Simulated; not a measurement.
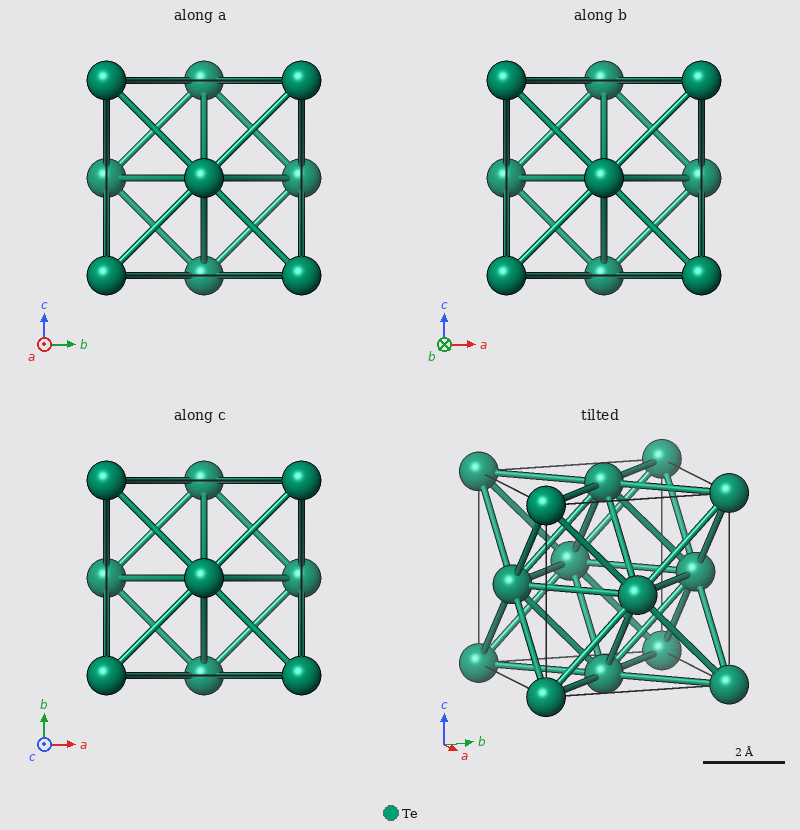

The structure above is drawn in ball-and-stick style and viewed along the a axis, along the b axis, along the c axis and slightly off an axis. The conventional unit cell is outlined; an atom on or near a face, edge or corner is repeated at each equivalent position.

Lattice parameters: a = 4.8387 Å, b = 4.8387 Å, c = 4.8387 Å, α = 90.000°, β = 90.000°, γ = 90.000°.

Express the structure as a CIF with its space group and independent sites.

Answer.
```cif
data_structure
_symmetry_space_group_name_H-M 'F m -3 m'
_symmetry_Int_Tables_number 225
_cell_length_a 4.8387
_cell_length_b 4.8387
_cell_length_c 4.8387
_cell_angle_alpha 90.000
_cell_angle_beta 90.000
_cell_angle_gamma 90.000
_cell_volume 113.29
loop_
_atom_site_label
_atom_site_type_symbol
_atom_site_symmetry_multiplicity
_atom_site_Wyckoff_symbol
_atom_site_fract_x
_atom_site_fract_y
_atom_site_fract_z
_atom_site_occupancy
Te1 Te 4 a 0.0000 0.0000 0.0000 1
```

The initial geometry was a structure type filled with this element by a generator (whether the element takes this form wasn't checked). Earlier steps of the study may have refined or changed the cell and positions. An electronic-structure calculation with the program was run on it.
